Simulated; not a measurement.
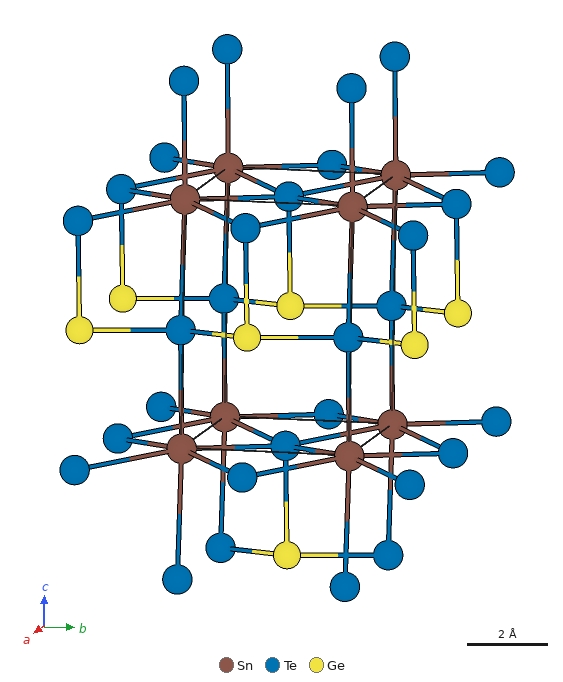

The structure above is drawn in ball-and-stick style and viewed slightly off an axis. One conventional unit cell is framed, with atoms on its boundary repeated. Atoms of adjacent cells appear where they bond to atoms in the box.

SnGeTe2, space group Pm (No. 6), a = 4.556 Å, b = 4.327 Å, c = 6.303 Å, α = 90.00°, β = 93.18°, γ = 90.00°. The structure comes from a structure type filled with these elements by a generator (whether the compound takes this form wasn't checked). Earlier steps of the study may have refined or changed the cell and positions. The program was used for an electronic-structure calculation on it.

This one geometry was computed with an electronic-structure code (DFT, plane waves, PAW) at four levels of theory: HSE06, PBE with spin-orbit coupling, PBE and r2SCAN. It was relaxed beforehand with r2SCAN.

Question: How does the band gap change with the level of theory?

Answer: PBE with spin-orbit coupling: a gap of 0.11 eV, direct; PBE: a gap of 0.14 eV, direct; r2SCAN: a gap of 0.21 eV, direct; HSE06: a gap of 0.33 eV, direct.

Question: Collect the results in a table.

Answer:
| level | cutoff (eV) | k-mesh of the run's cell | gap (eV) | pressure (GPa) |
| --- | --- | --- | --- | --- |
| HSE06 | 420 | 4×4×4 | 0.33 | -0.5 |
| PBE with spin-orbit coupling | 420 | 6×6×4 | 0.11 | 0.9 |
| PBE | 420 | 6×6×4 | 0.14 | 0.8 |
| r2SCAN | 500 | 6×6×4 | 0.21 | 0.0 |

Gaps are taken on the k-mesh, the band path or extra points of each run.

Run times: 4 timed runs behind this (inputs of 4 atoms) needed 16 to 96 s of wall time each, on 2 threads of AMD EPYC 7R13 (Zen 3), plus one NVIDIA H100 GPU for 2 of the runs. Of these: PBE band structure, 16 s on 2 threads; r2SCAN single point, 24 s on 2 threads; HSE06 single point, 96 s on one NVIDIA H100 GPU, with 2 threads. Each time covers all that its run computed. The hosts were shared with other jobs. The program was a development build.
